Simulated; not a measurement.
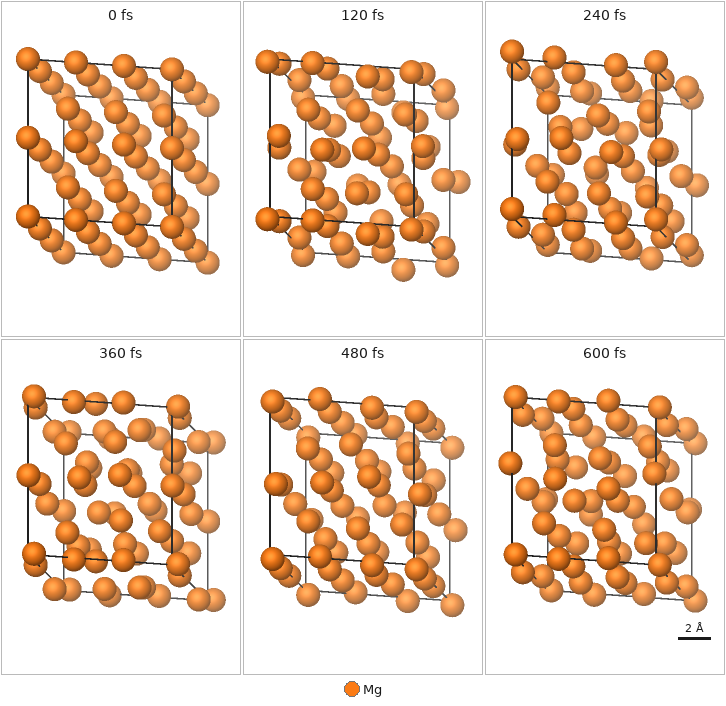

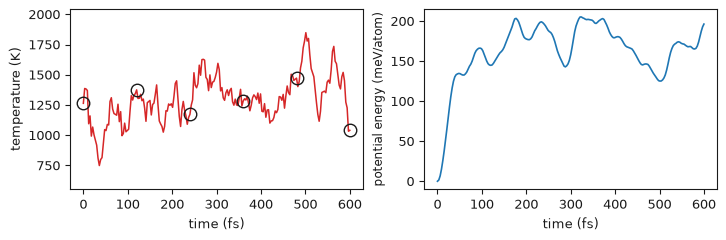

Molecular dynamics of a 36-atom cell of Mg, 600 fs long. The cell was cut from the hcp crystal. Frames and the history of the run. The picture is a spheres-only view of the simulation cell, seen from a free direction.

Method: DFT PBE, scalar-relativistic, plane waves, PAW. Run with plane-wave cutoff 420 eV; k-point mesh 2 × 2 × 1; Fermi-Dirac smearing 0.11 eV; low-accuracy preset; Langevin thermostat (NVT); set temperature 1300 K; time step 3 fs; friction 0.02 per fs.

Input
```yaml
accuracy: low
crystal:
  lattice:
    - [9.63, 0.0, 0.0]
    - [-4.815, 8.339825, 0.0]
    - [0.0, 0.0, 10.42608]
  atoms:
    - { symbol: Mg, position: [0.0, 0.0, 0.0] }
    - { symbol: Mg, position: [0.1111111, 0.2222222, 0.25] }
    - { symbol: Mg, position: [0.0, 0.0, 0.5] }
    - { symbol: Mg, position: [0.1111111, 0.2222222, 0.75] }
    - { symbol: Mg, position: [0.0, 0.3333333, 0.0] }
    - { symbol: Mg, position: [0.1111111, 0.5555556, 0.25] }
    - { symbol: Mg, position: [0.0, 0.3333333, 0.5] }
    - { symbol: Mg, position: [0.1111111, 0.5555556, 0.75] }
    - { symbol: Mg, position: [0.0, 0.6666667, 0.0] }
    - { symbol: Mg, position: [0.1111111, 0.8888889, 0.25] }
    - { symbol: Mg, position: [0.0, 0.6666667, 0.5] }
    - { symbol: Mg, position: [0.1111111, 0.8888889, 0.75] }
    - { symbol: Mg, position: [0.3333333, 0.0, 0.0] }
    - { symbol: Mg, position: [0.4444444, 0.2222222, 0.25] }
    - { symbol: Mg, position: [0.3333333, 0.0, 0.5] }
    - { symbol: Mg, position: [0.4444444, 0.2222222, 0.75] }
    - { symbol: Mg, position: [0.3333333, 0.3333333, 0.0] }
    - { symbol: Mg, position: [0.4444444, 0.5555556, 0.25] }
    - { symbol: Mg, position: [0.3333333, 0.3333333, 0.5] }
    - { symbol: Mg, position: [0.4444444, 0.5555556, 0.75] }
    - { symbol: Mg, position: [0.3333333, 0.6666667, 0.0] }
    - { symbol: Mg, position: [0.4444444, 0.8888889, 0.25] }
    - { symbol: Mg, position: [0.3333333, 0.6666667, 0.5] }
    - { symbol: Mg, position: [0.4444444, 0.8888889, 0.75] }
    - { symbol: Mg, position: [0.6666667, 0.0, 0.0] }
    - { symbol: Mg, position: [0.7777778, 0.2222222, 0.25] }
    - { symbol: Mg, position: [0.6666667, 0.0, 0.5] }
    - { symbol: Mg, position: [0.7777778, 0.2222222, 0.75] }
    - { symbol: Mg, position: [0.6666667, 0.3333333, 0.0] }
    - { symbol: Mg, position: [0.7777778, 0.5555556, 0.25] }
    - { symbol: Mg, position: [0.6666667, 0.3333333, 0.5] }
    - { symbol: Mg, position: [0.7777778, 0.5555556, 0.75] }
    - { symbol: Mg, position: [0.6666667, 0.6666667, 0.0] }
    - { symbol: Mg, position: [0.7777778, 0.8888889, 0.25] }
    - { symbol: Mg, position: [0.6666667, 0.6666667, 0.5] }
    - { symbol: Mg, position: [0.7777778, 0.8888889, 0.75] }
basis:
  ecutwfc: 420.0
kpoints:
  mp_grid: { grid: [2, 2, 1] }
hamiltonian:
  xc: pbe
scf:
  occupations: { method: fermi_dirac, width: 0.11 }
  lower_state_search: "off"
md:
  timestep: 3.0
  n_steps: 200
  ensemble: nvt_langevin
  temperature: 1300.0
  initial_velocities: maxwell_boltzmann
  seed: 571616
  friction: 0.02
```

Run as
```bash
dft run input.yaml --threads 4 --pin off --max-ram 10240MiB --backend cpu --events-out ev --progress --plain --runs-dir out
```

> What happens in this trajectory?

In the second half of the run the atoms are, in the root-mean-square, this far from where they began (common drift taken out): Mg 0.48 Å. That is small against the typical shortest distance between atoms in the first frame, about 3.2 Å: the atoms vibrate about their sites and the arrangement holds. Over the second half the temperature averages 1370 K (spread ±169 K). The potential energy still changes at the end, so equilibrium isn't shown. The potential energy in the second half lies on average 171 meV per atom above the first frame.

Limits of the set-up: the k-point mesh may be coarse for a cell with partly filled bands; the program's low-accuracy preset was used.

Cost: 11 min on 4 threads of AMD EPYC 9R45 96-Core Processor (Zen 5), with other jobs on the host, peak memory 3.2 GiB.
